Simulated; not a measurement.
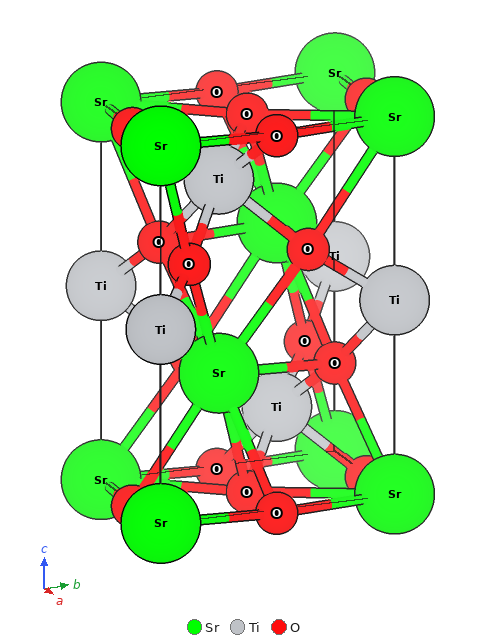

Shown here is a ball-and-stick view of the crystal, taken slightly off an axis. The lines enclose the conventional unit cell; boundary atoms appear with their images. Cell: a = 5.56 Å, b = 5.56 Å, c = 6.84 Å, α = 90.00°, β = 90.00°, γ = 120.00°.

The structure is a generated cell, made by putting these elements into a known structure type (the compound may or may not exist in this form); no relaxation was done. It went into a calculation with the program.

Describe the arrangement of the atoms.

Answer. The formula is SrTiO₃. It is rhombohedral (trigonal R), space group R3m (No. 160). Counting shared atoms by their share gives 3 Sr, 3 Ti, 9 O, or 15 atoms. Sr is linked to twelve O in a cuboctahedral arrangement at about 2.7 to 2.8 Å. Ti is linked to six O in a distorted octahedral arrangement at about 1.8 to 2.1 Å. Each O atom is coordinated by four Sr and two Ti in a distorted octahedral arrangement (about 2.7 to 2.8 Å to Sr, 1.8 to 2.1 Å to Ti). The bonds build a three-dimensional framework.

Results below were computed with DFT, PAW plane waves, PBE; the settings were wavefunction cutoff 420 eV, k-points about 0.27 Å⁻¹ apart, Methfessel-Paxton smearing of 0.023 eV, no spin polarisation.

Is the electronic structure metallic or gapped?

Answer. A semiconductor at this level, with a gap of 2.46 eV on the k-mesh.

Give the Bader charge of each element.

Answer. Sr +1.60 e; Ti +2.21 e; O -1.27 e.

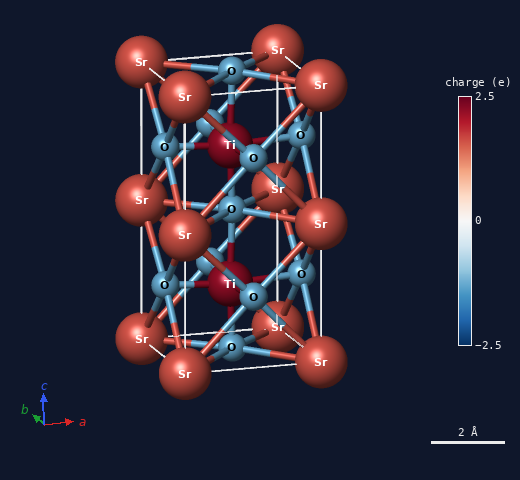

The atoms coloured by those charges. The run's cell of 10 atoms is drawn, so axes and origin can differ from the first picture.

Has the structure come to rest?

Answer. No. The largest force is 0.60 eV/Å. The pressure is 3.3 GPa, so the cell would expand.

Cost: the run behind this (10 atoms in its input) took 1.9 min of wall time on one thread (processor not recorded). The program was a development build.
